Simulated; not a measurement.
SiO2

Input file:

```
crystal:
  lattice:
    - [2.5967353756, 0.0, 0.0]
    - [-1.2983676878, 2.2488388022, 0.0]
    - [0.0, 0.0, 9.7275046822]
  atoms:
    - { symbol: Si, position: [0.6666666667, 0.3333333333, 0.2499702065] }
    - { symbol: Si, position: [0.3333333333, 0.6666666667, 0.7500297935] }
    - { symbol: O, position: [0.3333333333, 0.6666666667, 0.3599491762] }
    - { symbol: O, position: [0.6666666667, 0.3333333333, 0.8600086936] }
    - { symbol: O, position: [0.3333333333, 0.6666666667, 0.1399913064] }
    - { symbol: O, position: [0.6666666667, 0.3333333333, 0.6400508238] }
kpoints:
  mp_grid: { grid: [12, 12, 4] }
  band_path:
    path:
      - [0.0, 0.0, 0.0]
      - [0.5, 0.0, 0.0]
      - [0.3333333333, 0.3333333333, 0.0]
      - [0.0, 0.0, 0.5]
      - [0.5, 0.0, 0.5]
      - [0.3333333333, 0.3333333333, 0.5]
    npoints: 1
hamiltonian:
  xc: r2scan
  dispersion: rvv10
scf:
  occupations: { method: fermi_dirac, width: 0.03 }
  n_extra_bands: 5
output:
  forces: true
  stress: true
  eigenvalues: true
  write_density: true
  write_potential: true
  elf: true
  volumetric_format: npy
```

Run with:

```sh
dft run input.yaml --threads 2 --pin off --max-ram 2211MiB --backend cpu --events-out ev --progress --plain --runs-dir out
```

Below, planes, directions and counts refer to the conventional cell (a = 2.60 Å, b = 2.60 Å, c = 9.73 Å, α = 90.00°, β = 90.00°, γ = 120.00°).

Space group P6₃/mmc (the run itself found P-3m1); a cell that goes back to a database of computed crystals (as listed there, or changed since), not necessarily the ambient phase; started from the MoS2-164 prototype, which need not be the ambient phase.

Level of theory: DFT, r2SCAN+rVV10, plane waves, PAW.

In a PAW calculation such maps are meaningful between the atoms, not at the nuclei.

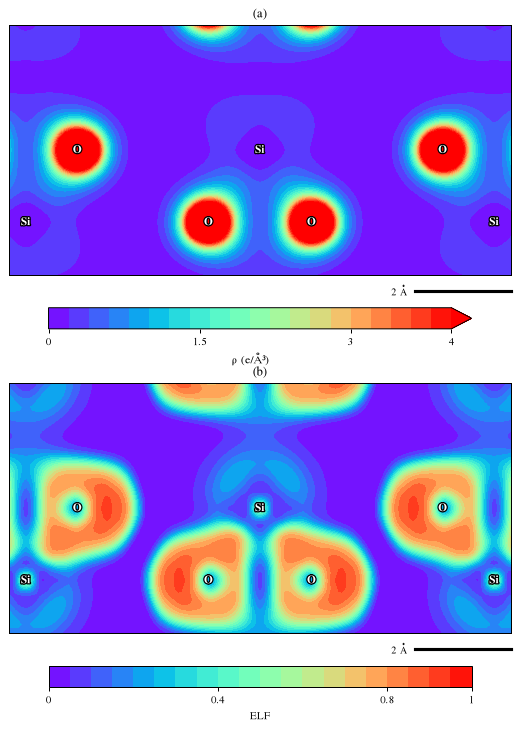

Figure 1. (a) valence electron density; (b) electron localisation function on the (110) plane of the conventional cell.

### Read the bonding off the picture.

The plane passes through Si and O nuclei. Si–O (1.84 Å): ρ at the midpoint is about 0.85 e/Å³; the ELF peaks at about 0.85 between the atoms. Between the atoms the lowest density in this plane is 0.01 e/Å³. The ELF also peaks beside O, away from the bonds: lone-pair regions.

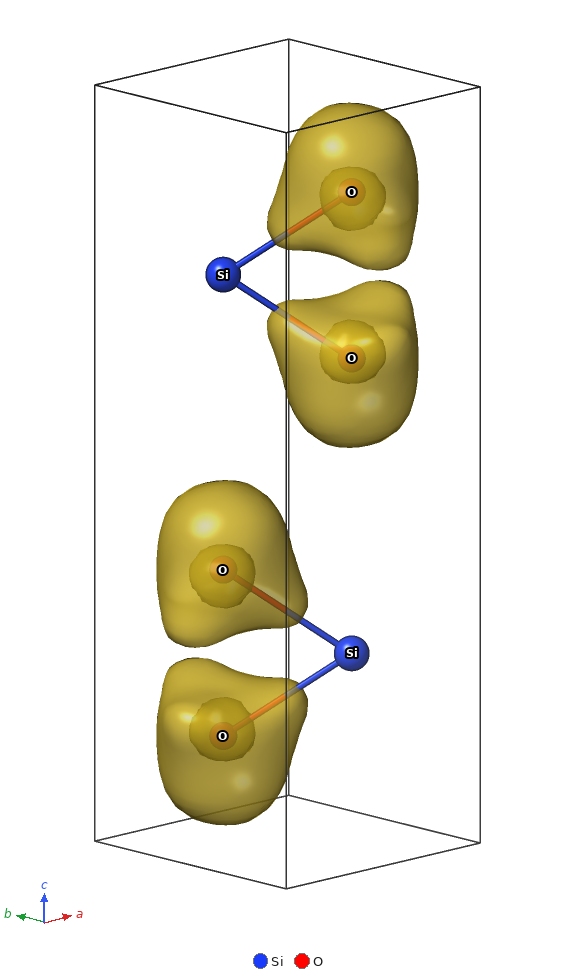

Figure 2. Isosurface of the ELF at 0.7 (yellow), seen at an oblique angle. Only the valence region is drawn (cores and ρ < 0.01 e/Å³ removed). Sticks mark near contacts.

### Describe the localisation domains.

The surface consists of four regions on O in which the atom's valence shell and bonds are merged, counted in one cell of 6 atoms. Regions shared between cells count once.

### Does the calculation make it a metal, or give it a gap?

It is gapped, with a Kohn–Sham gap of 3.9 eV on the k-point mesh (the band edges may lie off the mesh, which would make the gap smaller).

Timing: the r2SCAN+rVV10 single point behind this (6 atoms in its input) took 11 s on 2 threads of Intel Xeon Platinum 8259CL (Skylake/Cascade Lake), with a peak memory of 0.65 GiB. The host was shared, so the time is rough. The program was a development build.
